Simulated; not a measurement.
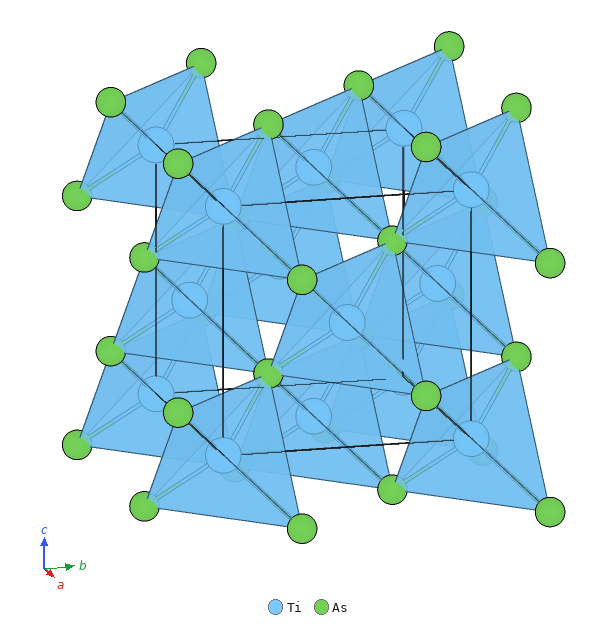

Crystal structure, polyhedral style, seen slightly off an axis. Lines trace the edges of the conventional unit cell. Some neighbours outside the box are added.

TiAs, zinc blende (sphalerite type), space group F-43m (No. 216), a = 5.762 Å, b = 5.762 Å, c = 5.762 Å, α = 90.00°, β = 90.00°, γ = 90.00°. Origin of the cell: a structure type filled with these elements by a generator (whether the compound takes this form wasn't checked). Earlier steps of the study, as a rule a relaxation of our own, may have changed the cell and positions, so they can lie some per cent off the listed ones. It was run through an electronic-structure code as a DFT input.

This one geometry was computed with an electronic-structure code (DFT, plane waves, PAW) at five levels of theory: LDA, PBE with spin-orbit coupling, PBEsol, r2SCAN and PBE.

Q: Which level gives the highest pressure at this volume, and what does that say about its equilibrium volume?

A: Highest: PBE with spin-orbit coupling (0.0 GPa) and PBE (0.0 GPa), which points to the largest equilibrium volume. Lowest, with the smallest volume: LDA (-5.1 GPa). Levels within 0.5 GPa of each other can't be told apart.

Q: How does the band gap change with the level of theory?

A: All levels give a metal.

Q: Collect the results in a table.

A:
| level | cutoff (eV) | k-mesh of the run's cell | gap (eV) | pressure (GPa) |
| --- | --- | --- | --- | --- |
| LDA | 420 | 12×12×12 | metal | -5.1 |
| PBE with spin-orbit coupling | 420 | 12×12×12 | metal | 0.0 |
| PBEsol | 420 | 12×12×12 | metal | -2.9 |
| r2SCAN | 500 | 12×12×12 | metal | -1.1 |
| PBE | 420 | 12×12×12 | metal | 0.0 |

Gaps are taken on the k-mesh, the band path or extra points of each run.

Wall-clock times with 2 atoms in the input: LDA single point, 3.5 s; PBEsol single point, 3.9 s; r2SCAN single point, 9.9 s; PBE single point with spin-orbit coupling, 22 s; PBE single point, 25 s. They ran on 2 threads of Arm Neoverse V2. Launch command: `dft run input.yaml --threads 2 --pin off --max-ram 2662MiB --backend cpu --events-out ev --progress --plain --runs-dir out`. The times give a sense of scale, and aren't a controlled comparison. The hosts were shared, and the program was a development build.
